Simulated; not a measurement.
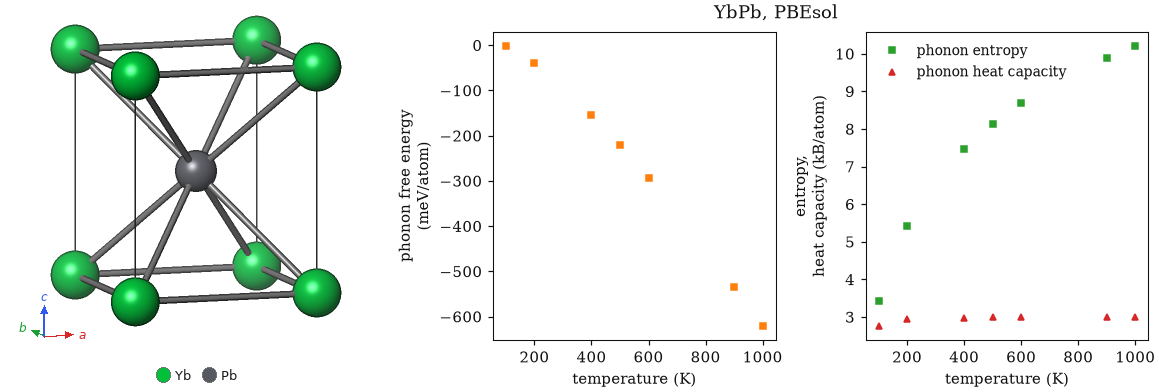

Plotted: phonon free energy, phonon entropy and phonon heat capacity against temperature for YbPb, space group P4/mmm (No. 123) (cell built by us, not taken from a database). The conventional cell is drawn beside the plot.

Cell as given: a = 3.586 Å, b = 3.586 Å, c = 4.283 Å, α = 90.00°, β = 90.00°, γ = 90.00°; 2 atoms.

Method: plane-wave density functional theory, PAW datasets, Gaussian smearing 0.15 eV: harmonic lattice thermodynamics at fixed volume from displacements in the supercell given; kB is Boltzmann's constant. Level: PBEsol, no spin polarisation.

PAW set soft_2; wave cutoff 420 eV; k mesh of unit cell 10×10×8; supercell (2, 2, 2).

The points at temperature 300 K, 700 K and 800 K are left out of the plot. What values does the calculation give there?

```json
{"temperature (K)": "300", "phonon free energy (meV/atom)": "-93", "phonon entropy (kB/atom)": "6.610", "phonon heat capacity (kB/atom)": "2.971"}
{"temperature (K)": "700", "phonon free energy (meV/atom)": "-370", "phonon entropy (kB/atom)": "9.140", "phonon heat capacity (kB/atom)": "2.994"}
{"temperature (K)": "800", "phonon free energy (meV/atom)": "-451", "phonon entropy (kB/atom)": "9.540", "phonon heat capacity (kB/atom)": "2.996"}
```

Note: a metal or a gap under 0.1 eV, low and unstable modes depend on mesh and smearing.

Timing: the PBEsol phonon run behind this took 2.7 min on 4 threads of Intel Xeon Platinum 8259CL (Skylake/Cascade Lake), with a peak memory of 3.4 GiB. The command was `dft run input.yaml --threads 4 --pin off --max-ram 8192MiB --backend cpu --events-out ev --progress --plain --runs-dir out`. The host was shared, so the time is rough. The program was a development build.
